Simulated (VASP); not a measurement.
```cif
data_structure
_symmetry_space_group_name_H-M 'P 1'
_symmetry_Int_Tables_number 1
_cell_length_a 2.7389
_cell_length_b 3.8101
_cell_length_c 3.8101
_cell_angle_alpha 90.000
_cell_angle_beta 90.000
_cell_angle_gamma 90.000
_cell_volume 39.76
loop_
_atom_site_label
_atom_site_type_symbol
_atom_site_fract_x
_atom_site_fract_y
_atom_site_fract_z
_atom_site_occupancy
Ga1 Ga 0.49838 0.48963 0.49638 1
As1 As 0.50357 0.00530 0.00310 1
```

Space group P1; a generated structure, not necessarily the stable one; changed on purpose from its base cell (atoms moved at random by about 0.05 A).

Theory: VASP 6.6.1, Kohn-Sham DFT of a periodic cell, PBE, VASP PAW PBE potentials, recommended.

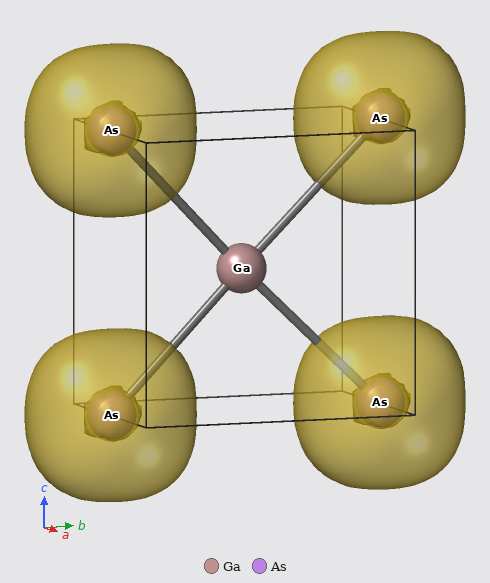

GaAs. Isosurface of the electron localisation function at 0.7 (yellow), seen slightly off an axis. Only the valence region is drawn (cores and ρ < 0.01 e/Å³ removed). Sticks mark near contacts.

Core electrons are frozen (PAW), and the valence fields are smoothed inside the atomic spheres.

Q: Identify the bonds, lone pairs and shells in this picture.

A: The ELF exceeds this value in one region wrapped around As (its valence shell), counted in one cell of 2 atoms. Regions shared between cells count once. Along the contacts the grid gives the following. Ga–As (2.63 Å): the ELF is about 0.65 at the midpoint. Ga–Ga (2.74 Å): the ELF reaches about 0.55 near the midpoint.

Time and hardware: the PBE single point behind this (2 atoms in its input) needed 48 s of wall time on one MPI rank of Intel Xeon Platinum 8559C (Emerald Rapids). The command was `mpirun -np 1 vasp_std > vasp.out`. The host was shared with other jobs, which can slow a run.
